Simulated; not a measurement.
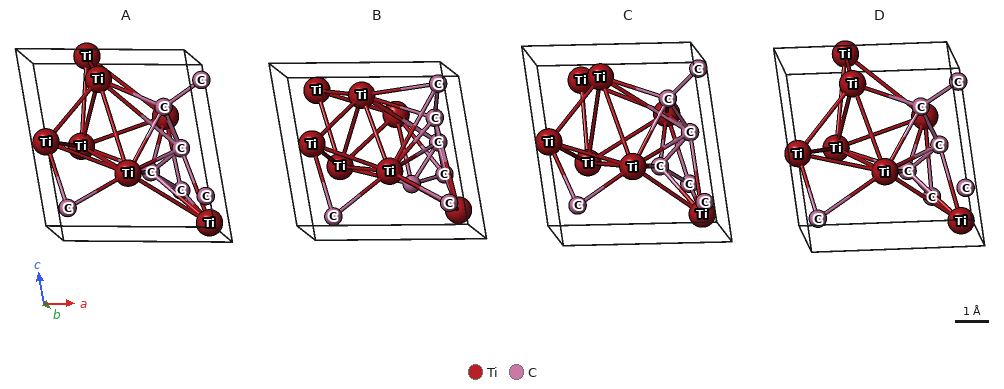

4 geometries from one relaxation of an amorphous cell of composition TiC (coarse preliminary run), in shuffled order. Style: ball-and-stick. Shown: the cell of the calculation, from a free direction.

Case: atoms packed at random at 1.00 times the crystal's volume.

These are results of an electronic-structure code, DFT PBE, scalar-relativistic, plane waves, PAW, not measurements. (plane-wave cutoff 420 eV; k-point mesh 3 × 3 × 3; occupations gaussian; smearing width 0.1 eV; no spin polarisation; cell and atoms relaxed; force threshold 0.04 eV/Å; at most 70 steps)

> Put them in the order of the run, from the start to the converged end.

B, C, A, D. They are steps 0, 5, 9, 21, at +943 meV per atom, +258 meV per atom, +92.8 meV per atom relative to the last. The atom that moves furthest relative to the cell is a Ti atom (1.34 Å along [3 1 3]). By element the largest moves are Ti 1.34 Å, C 0.74 Å. The drawn cell changes as follows: a 5.204 → 5.277 Å (+1.4 %), b 5.469 → 5.341 Å (−2.3 %), c 5.113 → 5.497 Å (+7.5 %), α 84.2° → 91.7°, β 99.6° → 96.5°, γ 86.9° → 90.6°; the volume changes by +8.1 %. Among the contacts that change: C–Ti 2.923 → 5.241 Å, C–Ti 3.980 → 2.215 Å, C–Ti 2.401 → 4.151 Å, Ti–Ti 2.624 → 4.283 Å. New near contacts form: C–Ti (3.18 → 2.18 Å), C–Ti (3.98 → 2.21 Å), Ti–Ti (3.55 → 2.77 Å), Ti–Ti (3.76 → 3.03 Å). Near contacts open: C–C (1.52 → 2.50 Å), C–C (1.52 → 2.68 Å), C–Ti (2.33 → 3.17 Å), C–Ti (2.35 → 3.09 Å). Among the angles between lasting bonds that change: C–C–C 165.0° → 109.4°, Ti–C–C 92.6° → 146.8°, Ti–C–C 142.6° → 92.0°. Over 17 accepted moves (21 points after the start) the energy falls by 943 meV per atom. The largest force component goes from 3.6 to 0.037 eV/Å. The pressure goes from 15.99 to −0.02 GPa. The line search rejected the trial steps at points 13, 17 of the run, counted from 0. The SCF was repeated twice at an unchanged geometry on a basis and grid sized afresh for the cell, which shifted the energy by 5.6 meV per atom at most.

Limits of the set-up: the k-point mesh may be coarse for a cell with partly filled bands; the periodic images lie only 5.1 Å apart, so the values are limited by the cell's size.

Cost: the PBE cell relaxation behind this (14 atoms in its input) took 1.8 min (wall time) on 2 threads of Intel Xeon 6975P-C (Granite Rapids). Command: `dft run input.yaml --threads 2 --pin off --max-ram 4096MiB --backend cpu --events-out ev --progress --plain --runs-dir out`. The host was shared with other jobs. The program was a development build.
